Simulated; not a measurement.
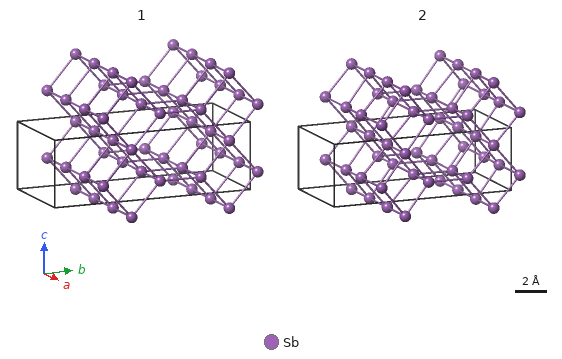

Two geometries of crystalline Sb (a generated structure, set up in Cmmm) (coarse preliminary run), drawn at one scale. One is the start of a relaxation, the other its converged end. The picture is a ball-and-stick view of the conventional cell (2 times the calculation's cell), repeated 2 × 1 × 2 with one cell outlined, seen slightly off an axis. Lengths and directions refer to the drawn axes.

Method: DFT PBE, scalar-relativistic, plane waves, PAW. Settings: plane-wave cutoff 420 eV; k-point mesh 4 × 4 × 4; occupations gaussian; smearing width 0.1 eV; no spin polarisation; cell and atoms relaxed; force threshold 0.04 eV/Å; at most 70 steps.

### Which geometry has the lower energy?

Structure 1 is the relaxed one. The largest moves relative to the cell, 0.25 Å, are those of Sb atoms. The volume changes by +24.2 %, with a 5.977 → 6.246 Å (+4.5 %), b 12.748 → 14.072 Å (+10.4 %), c 4.248 → 4.575 Å (+7.7 %). Among the contacts that change: Sb–Sb 2.532 → 3.123 Å, Sb–Sb 3.445 → 3.123 Å, Sb–Sb 2.785 → 3.069 Å, Sb–Sb 2.801 → 2.943 Å. Bond angles that change, for instance: Sb–Sb–Sb 94.7° → 90.0°, Sb–Sb–Sb 85.3° → 90.0°, Sb–Sb–Sb 99.4° → 96.4°. The space group (tolerance 0.01 Å) goes from Cmmm (No. 65) to Pmmm (No. 47). Over 7 accepted moves (8 points after the start) the energy falls by 3.356 eV per cell of the calculation. The largest force component goes from 3.3 to 0.0031 eV/Å. Pressure: 23.35 GPa at the start and 0.10 GPa at the end. At 1 point the geometry stayed and the basis and grid were re-selected for the new cell (energy shift of 13.0 meV per cell of the calculation at most each time).

Limits of the set-up: the k-point mesh may be coarse for a cell with partly filled bands.

Timing: the PBE cell relaxation behind this (6 atoms in its input) needed 81 s (wall time) on one thread of Arm Neoverse V2, with a peak memory of 0.51 GiB. Launch command: `dft run input.yaml --threads 1 --pin off --max-ram 2560MiB --backend cpu --events-out ev --progress --plain --runs-dir out`. The host was shared with other jobs. The program was a development build.
